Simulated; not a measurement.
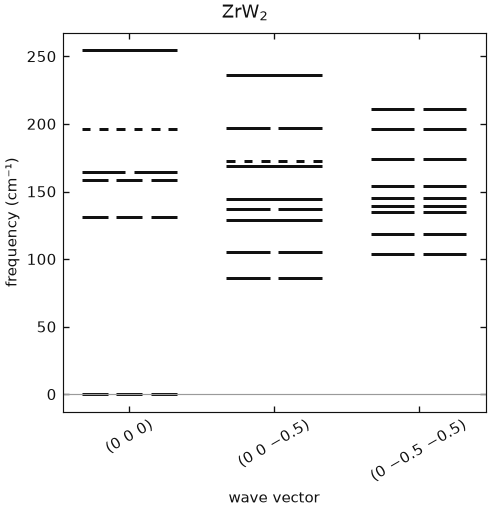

The plot gives the computed phonon frequencies at several wave vectors (in fractions of the reciprocal vectors of the given cell) for ZrW₂, space group Fd-3m (No. 227) (cell built by us, not taken from a database). Imaginary frequencies are drawn as negative.

Structure:
```yaml
crystal:
  lattice:
    - [0.00000, 3.82770, 3.82770]
    - [3.82770, 0.00000, 3.82770]
    - [3.82770, 3.82770, 0.00000]
  atoms:
    - { symbol: Zr, position: [0.25000, 0.25000, 0.25000] }
    - { symbol: Zr, position: [0.00000, 0.00000, 0.00000] }
    - { symbol: W, position: [0.62500, 0.62500, 0.12500] }
    - { symbol: W, position: [0.62500, 0.12500, 0.62500] }
    - { symbol: W, position: [0.12500, 0.62500, 0.62500] }
    - { symbol: W, position: [0.62500, 0.62500, 0.62500] }
```

Computed with an electronic-structure code: harmonic phonon frequencies at the irreducible points of a q mesh with atoms at rest in the given cell, q in fractions of the reciprocal cell vectors, no long-range term at q = 0, imaginary frequencies are negative, the first points where there are many; plane waves with PAW datasets. Level: PBE, no spin polarisation.

```json
{"setting": "wave cutoff", "value": "420 eV"}
{"setting": "k mesh", "value": "8×8×8"}
{"setting": "occupations", "value": "Fermi–Dirac"}
{"setting": "smearing width", "value": "0.15 eV"}
{"setting": "pressure", "value": "0 GPa"}
{"setting": "phonon method", "value": "linear response"}
{"setting": "q mesh", "value": "2×2×2"}
```

Question: Is the structure dynamically stable by these modes?

Answer: No frequency is imaginary, so the structure is stable to these displacements at the wave vectors computed.

Question: Where does the highest mode lie?

Answer: The highest mode among the wave vectors computed lies at 254.7 cm⁻¹, at (0 0 0).

Limits of the calculation: metal sensitive to the k mesh.

Cost: the PBE phonon run behind this needed 70 min of wall time on one thread of Arm Neoverse N1, with a peak memory of 2.5 GiB. The command was `dft run input.yaml --threads 1 --pin off --max-ram 2560MiB --backend cpu --events-out ev --progress --plain --runs-dir out`. The host was shared, so the time is rough. The program was a development build.
